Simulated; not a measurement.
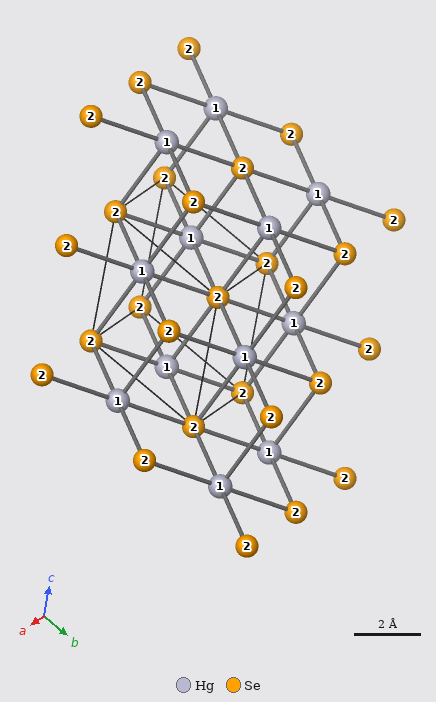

**Figure 1.** The input geometry (ball-and-stick view of the cell of the calculation, repeated 2 × 2 × 2, seen slightly off an axis; atoms are numbered from 1 in the order of the input). An atom can appear more than once, as a periodic image.

## HgSe: phonon calculation

System: HgSe (2 atoms in the cell).
Method: DFT PBE, scalar-relativistic, plane waves, PAW, no spin polarisation.

The structure was made by a generator, so it may or may not be a known phase. Figures and captions count atoms from 1; the log counts them from 0 in places.

**Input**
```yaml
crystal:
  lattice:
    - [-2.0506343972, 2.0506343972, 2.899841765]
    - [2.0506343972, -2.0506343972, 2.899841765]
    - [2.0506343972, 2.0506343972, -2.899841765]
  atoms:
    - { symbol: Hg, position: [0.5, 0.5, 0.0] }
    - { symbol: Se, position: [0.0, 0.0, 0.0] }
basis:
  ecutwfc: 420
kpoints:
  mp_grid: { grid: [18, 18, 18] }
hamiltonian:
  xc: pbe
scf:
  occupations: { method: fermi_dirac, width: 0.15 }
output:
  eigenvalues: true
phonons:
  method: dfpt
  eigenvectors: true
```

Launch command:
```bash
dft run input.yaml --threads 1 --pin off --max-ram 2560MiB --backend cpu --events-out ev --progress --plain --runs-dir out
```

**The program's output**
```
zone centre: on kpoints.mp_grid the ground state, and the responses unless they are solved on pairs of k-points, stand on 865 of the mesh's 5832 k-points, reduced under 8 symmetry operations, with k and −k counted as one. Each operation leaves every solved displacement unchanged or reverses it
Engine: dft, x86_64-unknown-linux-gnu
Pseudopotentials: kind: paw
Pseudopotential: Hg, paw, valence charge 20, recommended cutoff 420 eV (normal), Hg.paw
Pseudopotential: Se, paw, valence charge 16, recommended cutoff 420 eV (normal), Se.paw
Functional definition: PBE
  parameter kappa = 0.804
  parameter beta = 0.06672455060314922
  exchange = pbe_x(kappa = kappa, mu = beta*pi^2/3)
  correlation = pbe_c(beta = beta)
Crystal: 2 atoms, lattice volume = 48.777 Å³
Basis set: ecut = 420 eV, 941 PW (Γ), exchange–correlation on 60×60×60 points (8 copies of the dense FFT grid, shifted against one another)
Bands: 22, of which v1, the nominal top of the filled ones, is band 18 counted from 1 (17 counted from 0)
Symmetry: 16 space group operations
k-points: 865 of 5832 (irreducible under 8 space group operations)
Non-local potential: Hg, projectors of the file, l = 0: 3, l = 1: 2, l = 2: 2, l = 3: 1
Non-local potential: Se, projectors of the file, l = 0: 2, l = 1: 2, l = 2: 3, l = 3: 1
PAW form: soft (Blöchl's): semilocal exchange-correlation on the pseudo side does not see the compensation charge
PAW one-centre angular grid: Hg, 590 points (default); XC on 64 Gauss nodes
PAW one-centre angular grid: Se, 590 points (default); XC on 64 Gauss nodes
Initial density: superposition of atomic densities (neutral atoms: chi_scale 0, normalization atom), corrected by the library's trained network
Initial wavefunctions: pseudopotential atomic-orbital guess
Functional: x = pbe(κ = 0.804, μ = 0.2195149727645171), c = pbe(β = 0.06672455060314922)
SCF iter   1: F=—  HF=-19282.678640 eV  |F-HF|=—  |Δ(HF+E_count)|=         —  Δρ=1.31e-3  dr2=1.57e-3  ethr=1.77e-3  ⟨swp⟩=5.1  Hψ=78189  notcnv=0
preconditioner: auto → LDOS  [metal: Δε(μ)=0.025 eV  Ē_g=11.102 eV  σ=0.150 eV  W_gap=0.04  n_scr=14 (ndim 8)  ℏωp=22.6 eV  f_vac=0.040  D(μ)=0.95/eV (n_scr^D=8)  β→1.0]
SCF iter   2: F=—  HF=-19282.679163 eV  |F-HF|=—  |Δ(HF+E_count)|=   5.23e-4  Δρ=3.06e-4  dr2=4.33e-5  ethr=4.37e-6  ⟨swp⟩=2.0  Hψ=33675  notcnv=0
preconditioner: auto → Kerker (q_TF=auto, 2.594 Å⁻¹)  [metal: Δε(μ)=0.026 eV  Ē_g=11.092 eV  σ=0.150 eV  W_gap=0.04  n_scr=14 (ndim 8)  ℏωp=22.6 eV  f_vac=0.040  D(μ)=0.94/eV (n_scr^D=0)  β→0.5]
SCF iter   3: F=—  HF=-19282.679160 eV  |F-HF|=—  |Δ(HF+E_count)|=   3.44e-6  Δρ=9.09e-5  dr2=1.66e-6  ethr=1.20e-7  ⟨swp⟩=2.0  Hψ=31253  notcnv=0
SCF iter   4: F=—  HF=-19282.679158 eV  |F-HF|=—  |Δ(HF+E_count)|=   1.86e-6  Δρ=3.97e-5  dr2=4.82e-7  ethr=4.62e-9  ⟨swp⟩=2.0  Hψ=31492  notcnv=0
SCF iter   5: F=—  HF=-19282.679158 eV  |F-HF|=—  |Δ(HF+E_count)|=   4.05e-8  Δρ=1.49e-5  dr2=9.61e-8  ethr=1.34e-9  ⟨swp⟩=2.0  Hψ=31227  notcnv=0
SCF iter   6: F=—  HF=-19282.679158 eV  |F-HF|=—  |Δ(HF+E_count)|=   1.51e-9  Δρ=4.11e-6  dr2=1.16e-8  ethr=2.67e-10  ⟨swp⟩=2.0  Hψ=24912  notcnv=0
SCF iter   7: F=—  HF=-19282.679158 eV  |F-HF|=—  |Δ(HF+E_count)|=   2.10e-9  Δρ=1.02e-6  dr2=7.25e-10  ethr=3.23e-11  ⟨swp⟩=2.0  Hψ=26248  notcnv=0
SCF iter   8: F=—  HF=-19282.679158 eV  |F-HF|=—  |Δ(HF+E_count)|=  9.06e-10  Δρ=2.10e-7  dr2=1.97e-11  ethr=2.01e-12  ⟨swp⟩=2.0  Hψ=31284  notcnv=0
SCF iter   9: F=-19282.679158 eV  HF=-19282.679158 eV  |F-HF|=3.64e-12  |Δ(HF+E_count)|=  5.46e-11  Δρ=4.18e-8  dr2=6.03e-13  ethr=1.00e-12  ⟨swp⟩=5.0  Hψ=80391  notcnv=0
SCF 1 converged in 9 iterations: F = -19282.679158 eV  dr2 = 6.03e-13
  greatest PAW one-centre occupation: 1.000 electrons in one spin orbital (limit 2), on the Hg atom at site 0 (counted from 0), in its partial waves of l = 0
DFPT response loops at Γ: preconditioner auto → Kerker (q_TF=auto, 2.594 Å⁻¹) (partly filled bands, converged f_vac=0.040); β = 1.00, the filter's whole step (`scf.mixing.beta` (0.50) is not read by the response loops under this deck's `scf.mixing.preconditioner`; to damp them name `kerker` or `kerker_dos`, under which they read `scf.mixing.beta`, and type it under 1.00, their step now; both keys bind the ground state too); Broyden in place of MSR1
the response loops of the zone centre start from zero, take more passes and end by a threshold: the memory limit or budget leaves too little room for the subspace of the ground state's own states beside the solves, or none could be made (phonons.method)
SCF converged after 9 iterations
Free energy (F): -19282.679158 eV
Harris-Foulkes:  -19282.679158 eV  (|F-HF|=3.64e-12)
Internal energy: -19282.611065 eV  (E = F + TS)
E sigma→0 (E₀):  -19282.645111 eV
Entropy (-TS):   -0.068093 eV (-34.047 meV/atom)
Fermi energy:    10.843975 eV
--- Per-component energies (eV) ---
  E_band       = -792.510452
  E_kinetic    = 720.255529
  E_local      = -4994.990453  (includes V_loc(G=0)·N_el)
  E_nonlocal   = -521.787012
  E_hartree    = 2293.087897
  E_xc         = -323.649882
  E_vxc        = -359.204645  (∫ρ·V_xc dr)
  E_paw        = -11856.161355  (= ΣΔE_a)
  E_vpaw       = -222.960022  (= ΣTr[D̂ρ^β])
  E_aug_tail   = 0.000347  (compensation charges beyond the density's cutoff)
  E_ewald      = -4599.366135
  E_smearing   = -0.068093  (= −TS)
  E_closure    = 0.000000  (closes the sum)
  Σ components = -19282.679158   (vs F -19282.679158, Δ=0.00e0)
--- Band table (eV; the first three rows and the last of 865) ---
  k-point 0: bands = ["-103.4682", "-51.9301", "-51.9300", "-51.9300", "-36.5612", "-36.5612", "-36.5603", "-36.5603", "-36.5602", "-2.4796", "4.4906", "4.4907", "4.5108", "4.5108", "4.5109", "9.4220", "9.8162", "9.8167", "9.8167", "20.0017", "20.0017", "20.0020"]
  k-point 1: bands = ["-103.4682", "-51.9301", "-51.9300", "-51.9300", "-36.5612", "-36.5612", "-36.5603", "-36.5603", "-36.5602", "-2.4492", "4.4528", "4.4945", "4.5050", "4.5161", "4.5163", "8.7995", "9.7876", "9.7881", "10.5920", "19.5250", "19.5340", "19.6096"]
  k-point 2: bands = ["-103.4682", "-51.9301", "-51.9301", "-51.9301", "-36.5612", "-36.5612", "-36.5603", "-36.5603", "-36.5602", "-2.3624", "4.3510", "4.4884", "4.5058", "4.5328", "4.5329", "8.1984", "9.7007", "9.7012", "11.6050", "18.0125", "18.9124", "19.2402"]
  k-point 864: bands = ["-103.4682", "-51.9309", "-51.9304", "-51.9304", "-36.5613", "-36.5611", "-36.5603", "-36.5600", "-36.5600", "-1.6629", "4.3217", "4.6221", "4.8400", "4.8400", "5.2757", "6.6208", "8.5049", "8.5049", "8.7096", "16.9837", "19.9913", "20.7717"]
--- Phonons (Γ-DFPT): 4 representative perturbations + reference, on 865 of 5832 k-points (Σ response iterations 28) ---
  k mesh reduced under 8 symmetry operations, with k and −k counted as one. Each operation leaves every solved displacement unchanged or reverses it
  ASR residual: 1.523e-4 → 0.000e0 eV/Å²; symmetrization residual: 3.702e-6 eV/Å²
  ASR residual per site (eV/Å²): 1.52e-4 9.71e-5
  Γ frequencies (cm⁻¹): 0.00 0.00 0.00 86.50 86.50 86.57
  non-analytic LO–TO correction: not included (Born effective charges unavailable; polar crystals: no LO–TO splitting at Γ)
```

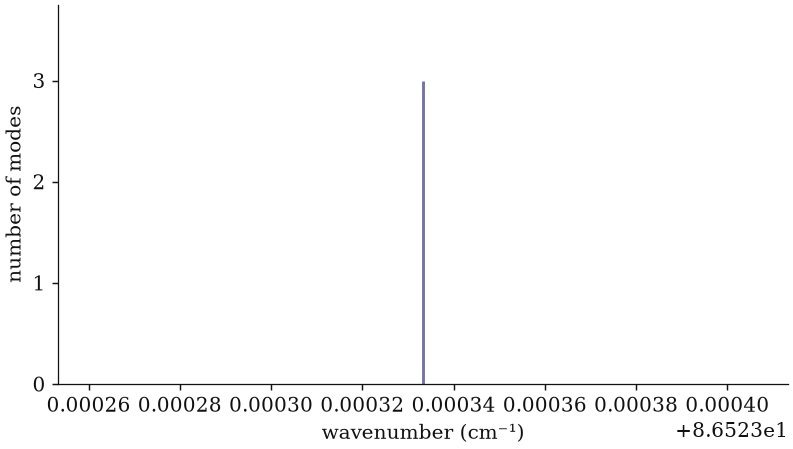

**Figure 2.** Optical phonons at the zone centre (no LO–TO term); neighbouring modes closer than 3 cm⁻¹ are counted in one stick. 3 modes from 86 to 87 cm⁻¹, none imaginary.

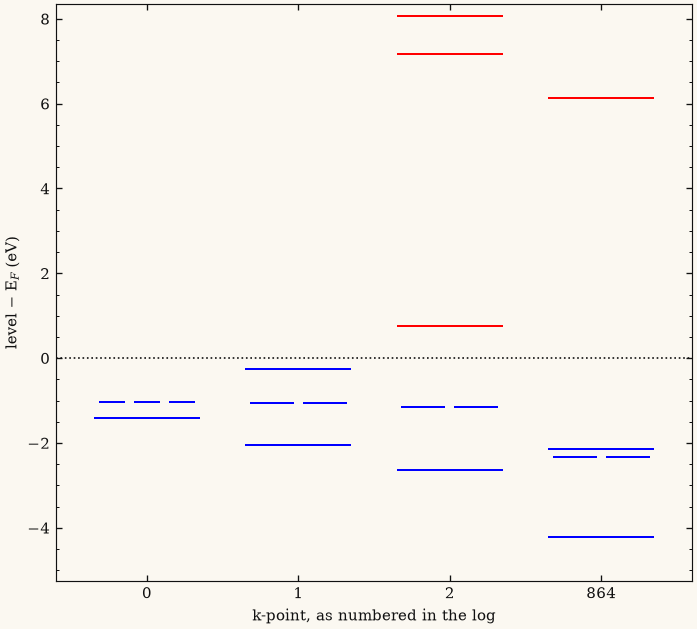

**Figure 3.** Kohn–Sham levels near the Fermi level (dotted) at the few k-points that the log prints; levels within 0.02 eV of each other stand side by side. The system is metallic on the full mesh.

**Results in brief**

| quantity | value |
| --- | --- |
| outcome | converged |
| space group (tolerance 0.01 Å) | Fm-3m (225) |
| electrons treated | 36 |
| free energy | −19282.6792 eV |
| Fermi energy | 10.844 eV |
| gap on the k-point mesh | none (metallic) |
| hardware | 1 thread of AMD EPYC (Zen 5), 16 GiB of memory available, shared host |
| wall time | 4 min |
| peak memory | 2 GiB |

**Notes**

Results for this metal are sensitive to the k-point mesh. Spin–orbit coupling is left out, which matters for Hg.
